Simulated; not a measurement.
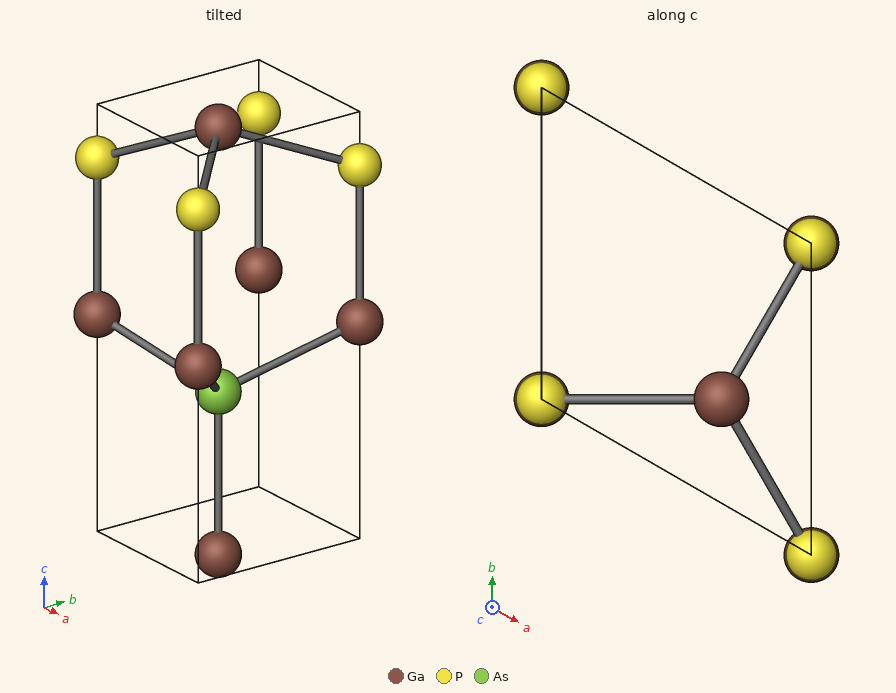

Drawn in the ball-and-stick manner and seen slightly off an axis and along the c axis. Lines trace the edges of the conventional unit cell. Cell: a = 3.96 Å, b = 3.96 Å, c = 6.53 Å, α = 90.00°, β = 90.00°, γ = 120.00°.

It goes back to a structure type filled with these elements by a generator (whether the compound takes this form wasn't checked). Earlier steps of the study may have refined or changed the cell and positions. A calculation with the program used it as input.

Q: Describe the arrangement of the atoms.

A: The solid is Ga2AsP. The structure has P3m1 (No. 156) symmetry and a primitive hexagonal lattice. Atoms per cell: 4 (2 Ga, 1 As, 1 P). Each P atom is coordinated by four Ga in a tetrahedral arrangement at about 2.4 Å. Each As atom has four Ga in a tetrahedral arrangement at about 2.5 Å around it. Ga takes two kinds of site: 1c with three P and one As in a tetrahedral arrangement (about 2.4 Å to P, 2.5 Å to As); 1a with three As and one P in a tetrahedral arrangement (about 2.5 Å to As, 2.4 Å to P). The bonds build a three-dimensional framework.

Computational set-up: DFT PBE, scalar-relativistic, plane waves, PAW, a kinetic-energy cutoff of 420 eV, a 12×12×4 sampling of the Brillouin zone, Gaussian smearing of 0.02 eV, no spin polarisation.

Q: What is the electronic character?

A: A semiconductor at this level, with a gap of 0.71 eV, direct.

Q: What net charge does each kind of atom have (Bader)?

A: Ga +0.72 to +0.81 e; As -0.70 e; P -0.83 e.

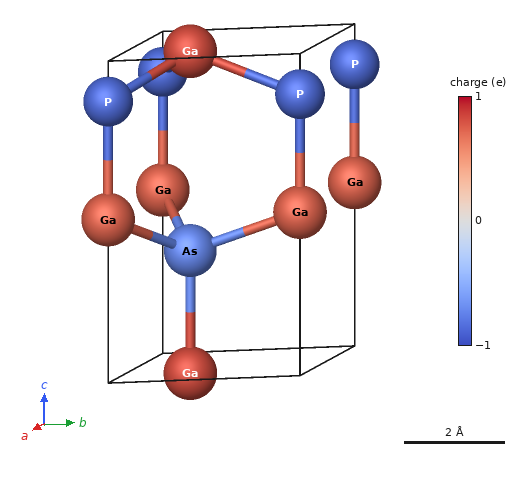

The atoms coloured by those charges. The run's cell of 4 atoms is drawn.

Q: Has the structure come to rest?

A: Yes. The largest force is 0.01 eV/Å. The pressure is 0.0 GPa, close to zero.

The PBE single point behind this (4 atoms in its input) needed 2 min of wall time on one thread of Arm Neoverse V2, with a peak memory of 0.58 GiB. The command was `dft run input.yaml --threads 1 --pin off --max-ram 3072MiB --backend cpu --events-out ev --progress --plain --runs-dir out`. The host was shared with other jobs. The program was a development build.
